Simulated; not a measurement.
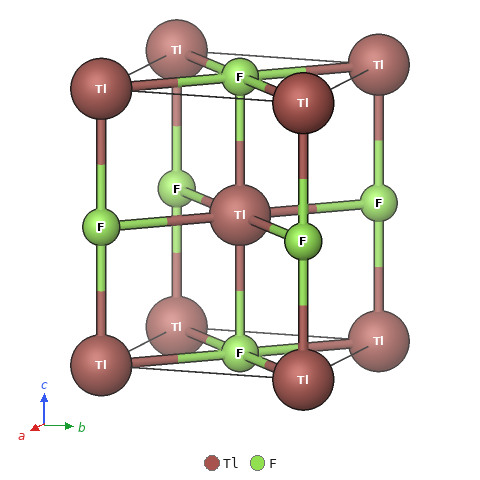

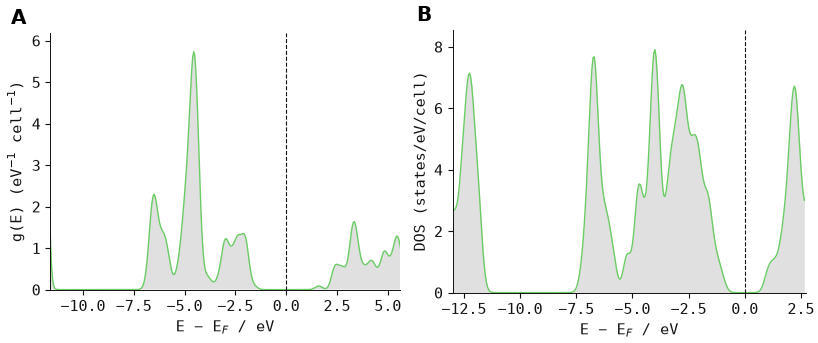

The first picture shows a structure, the second two computed total densities of states of different materials (energies from the Fermi level, put mid-gap where there is a gap; curves built from the levels of the k mesh are broadened by Gaussians of 0.3 to 0.4 eV). The structure was calculated with DFT, HSE06, plane waves, PAW, no spin polarisation.

Which plot belongs to the structure shown?

A. The structure is TlF, space group I4/mmm, 2 atoms in the cell, rocksalt type, epitaxial (xy) strain +5.0%, and the calculation gives a gap of 3.2 eV. The other plot: B is Al3InAs4, space group Pmm2, 8 atoms in the cell (HSE06, gap 2.0 eV).

Run times: of two timed runs behind this (HSE06 single point; inputs of 2 to 8 atoms), the shorter took 30 s of wall time and the longer 2.9 min, on 4 threads of Arm Neoverse V1. The hosts were shared with other jobs. The program was a development build.
